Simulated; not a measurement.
```
Zr S
1.0
     3.12836    0.00000   -3.12836
    -3.12836    3.12836    0.00000
     6.31930    6.31930    6.31930
Zr S
3 6
Direct
  0.00000 0.00000 0.00000
  0.66667 0.33333 0.33333
  0.33333 0.66667 0.66667
  0.00000 0.00000 0.24919
  0.66667 0.33333 0.58253
  0.33333 0.66667 0.91586
  0.66667 0.33333 0.08414
  0.33333 0.66667 0.41747
  0.00000 0.00000 0.75081
```

Space group R-3m; started from the fluorite prototype, which need not be the ambient phase; changed on purpose from its base cell (shear 111 strain +1.0%).

The calculation used DFT, r2SCAN, plane waves, PAW.

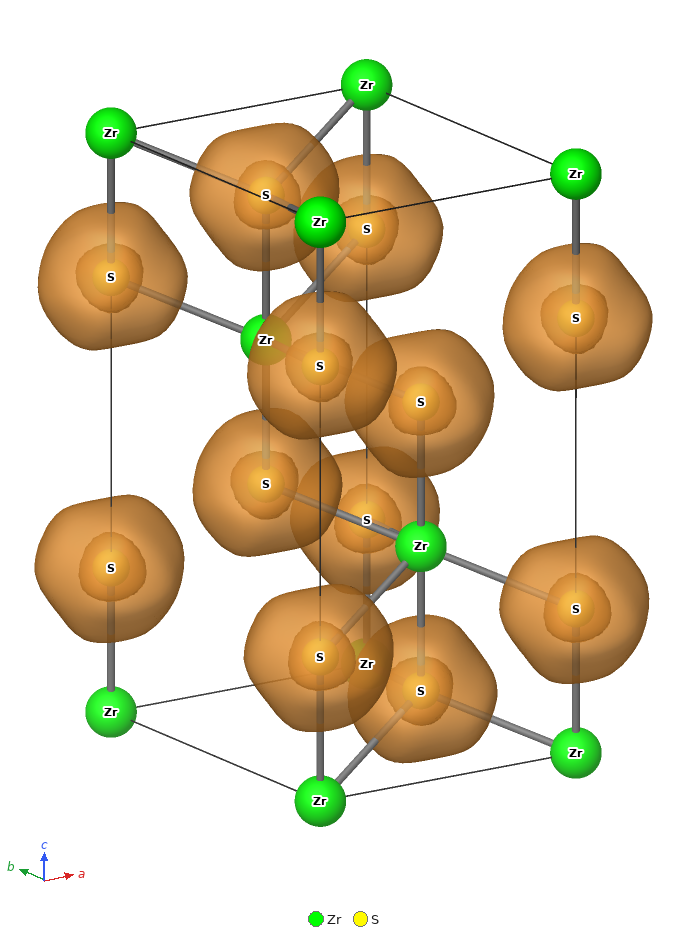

ZrS2. Isosurface of the electron localisation function at 0.7 (orange), seen at an oblique angle. Core shells and regions of very low density are left out. Sticks mark near contacts.

In a PAW calculation such maps are meaningful between the atoms, not at the nuclei.

Q: Identify the bonds, lone pairs and shells in this picture.

A: The ELF exceeds this value in six regions wrapped around S (the valence shell of each), counted in one cell of 9 atoms. Regions shared between cells count once.

Values along some short contacts:
Zr–S (2.72 Å): the ELF peaks at about 0.90 in the valence shell of S, 0.8 Å from its nucleus, and is about 0.45 at the midpoint.

Cost: the r2SCAN single point behind this (3 atoms in its input) needed 9.3 s (wall time) on 4 threads of Intel Xeon at 2.5 GHz (Skylake/Cascade Lake), with a peak memory of 0.63 GiB. Command: `dft run input.yaml --threads 4 --pin off --max-ram 4608MiB --backend cpu --events-out ev --progress --plain --runs-dir out`. The host was shared, so the time is rough. The program was a development build.
